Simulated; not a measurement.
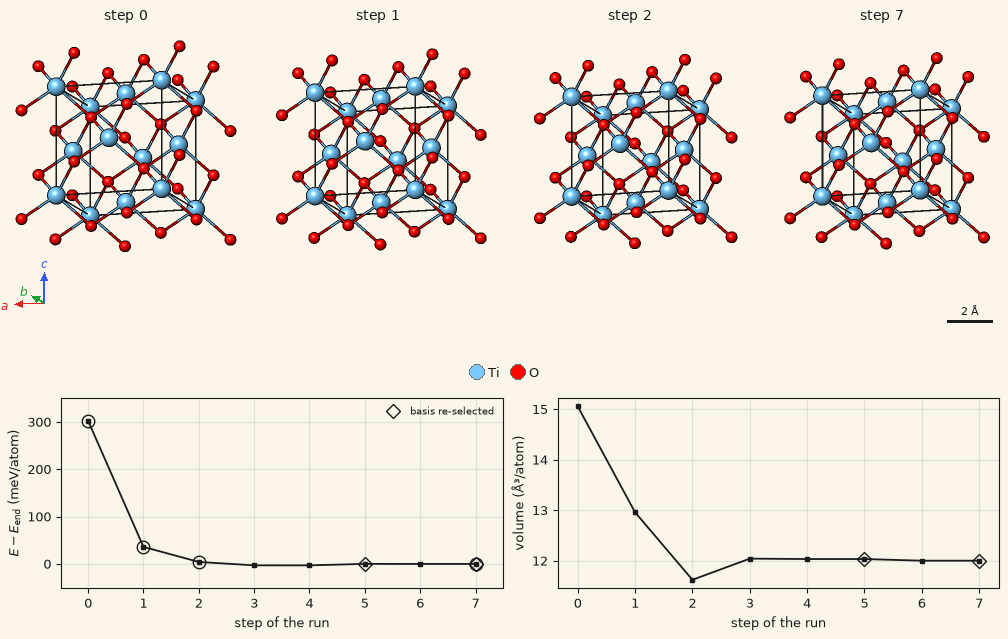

Frames of a relaxation of crystalline TiO (a generated structure, set up in F-43m), marked on the history of the run. A ball-and-stick model of the conventional cell (4 times the calculation's cell), seen from a free direction. Lengths and directions refer to the drawn axes.

The run lets cell and atoms move.

Level of theory: Kohn-Sham DFT of a periodic cell, PBEsol, built-in PAW.

Input file:
```yaml
crystal:
  lattice:
    - [0.0, 2.46929163, 2.46929163]
    - [2.46929163, 0.0, 2.46929163]
    - [2.46929163, 2.46929163, 0.0]
  atoms:
    - { symbol: Ti, position: [0.0, 0.0, 0.0] }
    - { symbol: O, position: [0.25, 0.25, 0.25] }
hamiltonian:
  xc: pbesol
  pseudopotentials: { kind: paw }
kpoints:
  mp_grid: { grid: [9, 9, 9] }
scf:
  occupations: { method: fermi_dirac, width: 0.05 }
output:
  forces: true
  stress: true
  eigenvalues: true
relax:
  f_tol: 0.01
  max_steps: 40
  cell: { stress_tol: 0.05 }
```

Launched with:
```bash
dft run input.yaml --threads 2 --pin off --max-ram 5632MiB --backend cpu --events-out ev --progress --plain --runs-dir out
```

Question: What happens along the run?

Answer: After 5 accepted moves (7 points after the start) the energy has fallen by 302 meV per atom. All forces vanish by symmetry, so only the cell relaxes. The pressure goes from −25.89 to 0.00 GPa. At 2 points the geometry stayed and the basis and grid were re-selected for the new cell (energy shift of 3.1 meV per atom at most each time). The atoms keep their places relative to the cell (all moves are under 0.005 Å). Cell: a = b = c 4.939 → 4.579 Å (−7.3 %). Volume −20.3 %. Among the contacts that change: O–Ti 2.138 → 1.983 Å. The space group stays F-43m (No. 216). The run took 5.6 s on 2 threads of Intel(R) Xeon(R) 6975P-C (Granite Rapids), on a shared host, peak memory 0.35 GiB. Energy changes below include the shifts from bases selected anew. From step 0 to 1: volume −13.9 %, energy −266 meV per atom. From step 1 to 2: volume −10.3 %, energy −31.8 meV per atom. From step 2 to 7: volume +3.3 %, energy −4.2 meV per atom.

```csv
step,"E − E(0), meV/atom","pressure, GPa","volume, Å³/atom",note
0,0.00,-25.89,15.056,
1,-266.35,-11.73,12.960,
2,-298.14,6.90,11.624,
3,-305.32,-0.12,12.043,
4,-305.35,0.00,12.035,
5,-302.25,-0.50,12.035,"same geometry, new basis"
6,-302.41,0.01,12.003,
7,-302.33,0.00,12.003,"same geometry, new basis"
```
